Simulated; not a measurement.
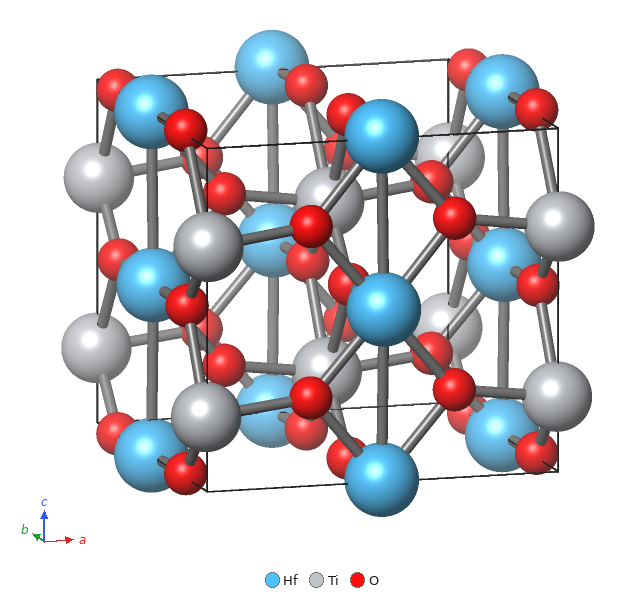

The crystal in a ball-and-stick representation, seen slightly off an axis. Thin lines show the conventional unit cell, with boundary atoms drawn in all their periodic places.

HfTiO4, space group Cmc2_1 (No. 36), a = 6.631 Å, b = 6.828 Å, c = 6.326 Å, α = 90.00°, β = 90.00°, γ = 90.00°. It goes back to a structure type filled with these elements by a generator (whether the compound takes this form wasn't checked). Earlier steps of the study, as a rule a relaxation of our own, may have changed the cell and positions, so they can lie some per cent off the listed ones. A calculation with the program used it as input.

This one geometry was computed with an electronic-structure code (DFT, plane waves, PAW) at four levels of theory: r2SCAN, PBE, PBEsol and PBE+U (U_eff = 4.00 eV on Ti d).

Q: Which level gives the highest pressure at this volume, and what does that say about its equilibrium volume?

A: Highest: PBE+U (U_eff = 4.00 eV on Ti d) (1.4 GPa), which points to the largest equilibrium volume. Lowest, with the smallest volume: PBEsol (-6.3 GPa). Levels within 0.5 GPa of each other can't be told apart.

Q: How does the band gap change with the level of theory?

A: PBEsol: a gap of 2.69 eV, indirect; PBE: a gap of 2.73 eV, indirect; PBE+U (U_eff = 4.00 eV on Ti d): a gap of 3.10 eV, indirect; r2SCAN: a gap of 3.11 eV, indirect.

Q: Collect the results in a table.

A:
| level | cutoff (eV) | k-mesh of the run's cell | gap (eV) | pressure (GPa) |
| --- | --- | --- | --- | --- |
| r2SCAN | 500 | 6×6×4 | 3.11 | -5.0 |
| PBE | 420 | 6×6×4 | 2.73 | 0.0 |
| PBEsol | 420 | 6×6×4 | 2.69 | -6.3 |
| PBE+U (U_eff = 4.00 eV on Ti d) | 420 | 6×6×4 | 3.10 | 1.4 |

Gaps are taken on the k-mesh or band path of each run.

Wall times with 12 atoms in the input: PBE single point, 63 s; PBEsol single point, 64 s; PBE+U single point, 76 s; r2SCAN single point, 1.7 min. They ran on 4 threads of Intel Xeon Platinum 8259CL (Skylake/Cascade Lake). Launch command: `dft run input.yaml --threads 4 --pin off --max-ram 8192MiB --backend cpu --events-out ev --progress --plain --runs-dir out`. Each time covers all that its run computed. The hosts were shared with other jobs. The program was a development build.
